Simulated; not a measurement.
Input structure:

```xyz
4
Lattice="4.1500 0.0000 0.0000 -2.0750 3.5940 0.0000 0.0000 0.0000 6.7370" Properties=species:S:1:pos:R:3 pbc="T T T"
Cd    0.0000    2.3960    6.7301
Cd    2.0750    1.1980    3.3616
S     0.0000    2.3960    2.5333
S     2.0750    1.1980    5.9018
```

**What does this file describe?**

It has the composition CdS. Its lattice is primitive hexagonal, its space group P6_3mc (No. 186). This arrangement goes by the name wurtzite. The cell has 4 atoms, namely 2 Cd, 2 S. Each Cd has four S in a tetrahedral arrangement at 2.54 Å. The S atoms are each bonded to four Cd in a tetrahedral arrangement at 2.54 Å. The bonds build a three-dimensional framework.

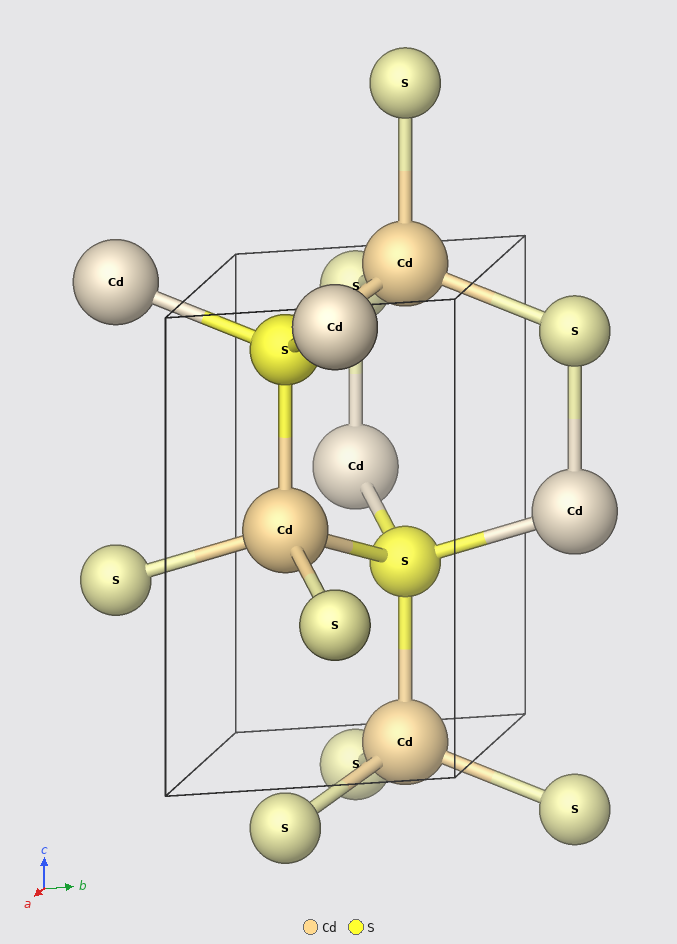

The figure gives a ball-and-stick picture of the atoms, viewed slightly off an axis. Thin lines show the conventional unit cell, with boundary atoms drawn in all their periodic places. Atoms just outside the outline that bond to atoms inside are added, in fainter colours. Colours: cadmium orange, sulfur yellow.

Origin of the cell: a structure as deposited in the Crystallography Open Database. Earlier steps of the study may have refined or changed the cell and positions. It went into a calculation with the program.

Cost: the run behind this (4 atoms in its input) took 13 s of wall time on one thread of AMD EPYC 9R14 (Zen 4), with a peak memory of 0.53 GiB. Command: `dft run input.yaml --threads 1 --pin off --max-ram 3072MiB --backend cpu --events-out ev --progress --plain --runs-dir out`. The host was shared, so the time is rough. The program was a development build.
